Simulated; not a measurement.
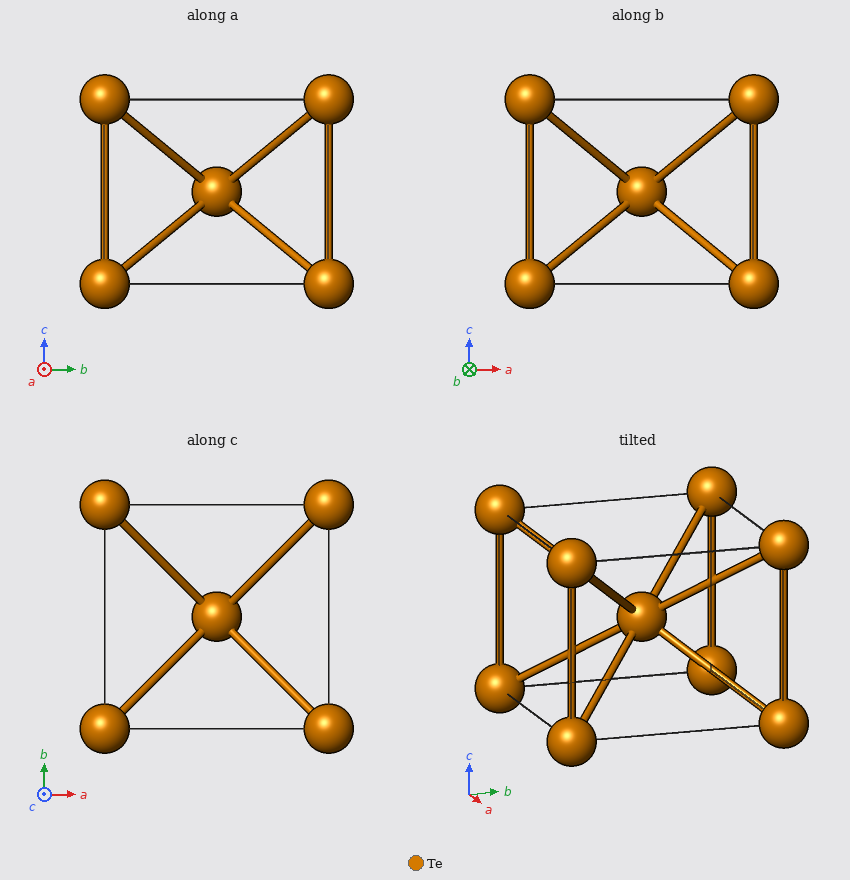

Ball-and-stick representation of a periodic structure, projected along the a axis, along the b axis, along the c axis and slightly off an axis. Thin lines show the conventional unit cell, with boundary atoms drawn in all their periodic places.

Lattice parameters: a = 4.3613 Å, b = 4.3613 Å, c = 3.5909 Å, α = 90.000°, β = 90.000°, γ = 90.000°.

> Record the structure as a CIF in P1 with every atom of the cell.

```cif
data_structure
_symmetry_space_group_name_H-M 'P 1'
_symmetry_Int_Tables_number 1
_cell_length_a 4.3613
_cell_length_b 4.3613
_cell_length_c 3.5909
_cell_angle_alpha 90.000
_cell_angle_beta 90.000
_cell_angle_gamma 90.000
_cell_volume 68.30
loop_
_atom_site_label
_atom_site_type_symbol
_atom_site_fract_x
_atom_site_fract_y
_atom_site_fract_z
_atom_site_occupancy
Te1 Te 0.0000 0.0000 0.0000 1
Te2 Te 0.5000 0.5000 0.5000 1
```

The picture shows a generated cell, made by putting these elements into a known structure type (the compound may or may not exist in this form); the geometry isn't optimised. A calculation with the program used it as input.

At this level of theory the cell isn't at rest (stretched, at -6 GPa), so its distances can differ from those at equilibrium, the more so the softer the solid.

Run time: the run behind this took 7.7 s on one thread (processor not recorded). The program was a development build.
